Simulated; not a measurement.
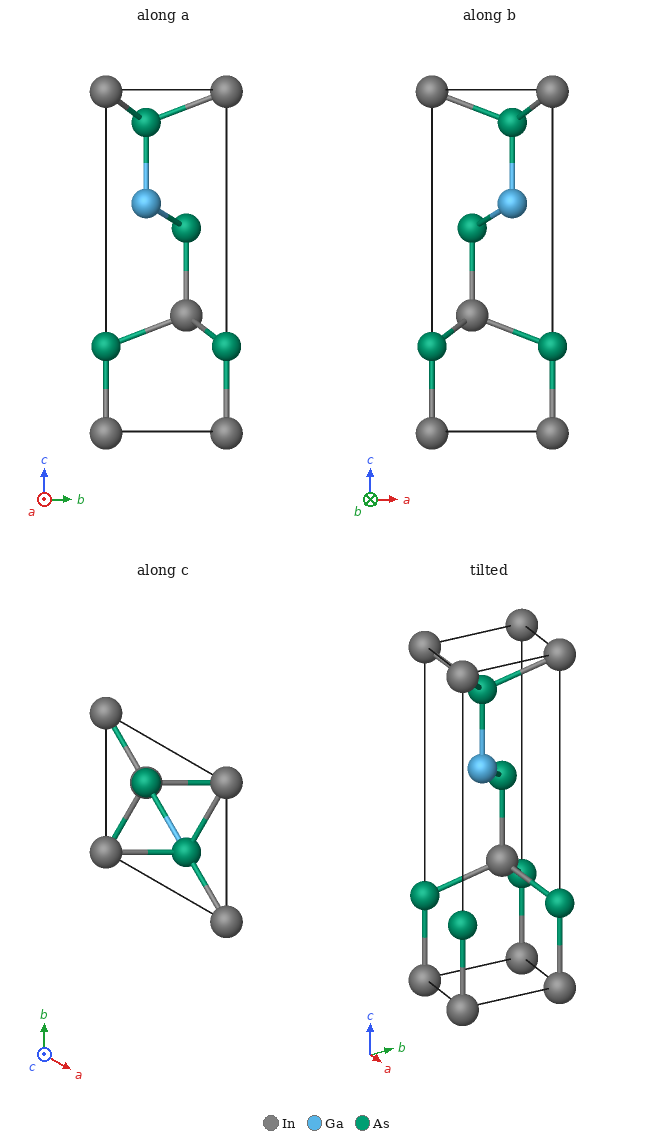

The figure gives a ball-and-stick picture of the atoms, viewed along the a axis, along the b axis, along the c axis and slightly off an axis. The wireframe shows the conventional unit cell.

Lattice parameters: a = 4.2728 Å, b = 4.2728 Å, c = 10.4922 Å, α = 90.000°, β = 90.000°, γ = 120.000°.

Question: Set out the cell and atoms as a CIF in P1 with every atom of the cell, with free fractional coordinates to two decimals.

Answer:
```cif
data_structure
_symmetry_space_group_name_H-M 'P 1'
_symmetry_Int_Tables_number 1
_cell_length_a 4.2728
_cell_length_b 4.2728
_cell_length_c 10.4922
_cell_angle_alpha 90.000
_cell_angle_beta 90.000
_cell_angle_gamma 120.000
_cell_volume 165.89
loop_
_atom_site_label
_atom_site_type_symbol
_atom_site_fract_x
_atom_site_fract_y
_atom_site_fract_z
_atom_site_occupancy
In1 In 0.00 0.00 0.99 1
In2 In 0.3333 0.6667 0.34 1
Ga1 Ga 0.6667 0.3333 0.67 1
As1 As 0.6667 0.3333 0.90 1
As2 As 0.3333 0.6667 0.60 1
As3 As 0.00 0.00 0.25 1
```

The structure was taken from a structure type filled with these elements by a generator (whether the compound takes this form wasn't checked). Earlier steps of the study may have refined or changed the cell and positions. An electronic-structure calculation with the program was run on it.

Cost: the PBE single point behind this (12 atoms in its input) took 1.7 min (wall time) on one thread of Intel Xeon at 2.5 GHz (Skylake/Cascade Lake), with a peak memory of 0.89 GiB. The command was `dft run input.yaml --threads 1 --pin off --max-ram 2560MiB --backend cpu --events-out ev --progress --plain --runs-dir out`. The host was shared with other jobs. The program was a development build.
